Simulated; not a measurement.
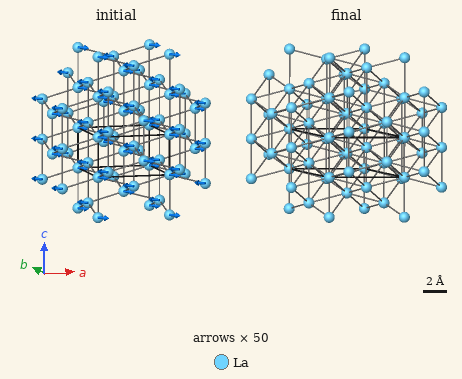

The structure of crystalline La (a generated structure, set up in I4_1/amd) before (left) and after (right) a relaxation, at one scale. The blue arrows give the displacements (the part carried along by the change of the cell is left out), magnified 50 times.

A ball-and-stick model of the conventional cell (2 times the calculation's cell), repeated 1 × 1 × 2 with one cell outlined, seen slightly off an axis. Lengths and directions refer to the drawn axes.

Phase: beta-Sn type.

Computed with DFT, PBEsol, plane waves (420 eV) with PAW, scalar-relativistic.

Input
```yaml
crystal:
  lattice:
    - [-3.3012070246, 3.3012070246, 1.8024590354]
    - [3.3012070246, -3.3012070246, 1.8024590354]
    - [3.3012070246, 3.3012070246, -1.8024590354]
  atoms:
    - { symbol: La, position: [0.0, 0.0, 0.0] }
    - { symbol: La, position: [0.75, 0.25, 0.5] }
hamiltonian:
  xc: pbesol
  pseudopotentials:
    kind: paw
    paw:
      La: "pseudopotentials/La.paw"
basis:
  ecutwfc: 420
  fft_grid_basis: typed
kpoints:
  mp_grid: { grid: [10, 10, 7], shift: [0, 0, 0] }
magnetization:
  spin_polarized: false
scf:
  occupations: { method: fermi_dirac, width: 0.1 }
relax:
  max_steps: 60
  f_tol: 0.01
  cell: {}
```

Command:
```bash
dft run input.yaml --threads 2 --pin off --max-ram 5120MiB --backend cpu --events-out ev --progress --plain --runs-dir out
```

**What changed between the two?**

The largest moves relative to the cell, 0.023 Å, are those of La1 and La2. La2 goes along [−1 1 0]. The volume changes by −14.7 %, with a = b 6.602 → 6.683 Å (+1.2 %), c 3.605 → 3.576 Å (−0.8 %), α 90.0° → 89.7°, β 90.0° → 89.7°, γ 90.0° → 122.9°. Near-neighbour distances that change, for instance: La1–La1 5.004 → 3.643 Å, La1–La1 (another image) 5.004 → 3.678 Å, La1–La2 3.422 → 3.503 Å, La1–La1 (another image) 3.605 → 3.576 Å. New near contacts form: La1–La1 (5.00 → 3.64 Å), La1–La1 (5.00 → 3.68 Å), La2–La2 (5.00 → 3.64 Å), La2–La2 (5.00 → 3.68 Å). Among the angles between lasting bonds that change: La2–La1–La2 94.0° → 125.0°, La2–La1–La2 94.0° → 63.3°, La2–La1–La2 94.0° → 64.4°. The space group (tolerance 0.01 Å) goes from I4_1/amd (No. 141) to C2/c (No. 15). Over 25 accepted moves (28 points after the start) the energy falls by 294 meV per atom. Pressure: −3.55 GPa at the start and −0.03 GPa at the end. The line search rejected the trial step at point 10 of the run, counted from 0. The SCF was repeated twice at an unchanged geometry on a basis and grid sized afresh for the cell, which shifted the energy by 8.6 meV per atom at most. The program noted that a PAW file was made for another functional than the run's. The run took 3 min on 2 threads of Arm Neoverse V2 (shared host), peak memory 0.52 GiB.
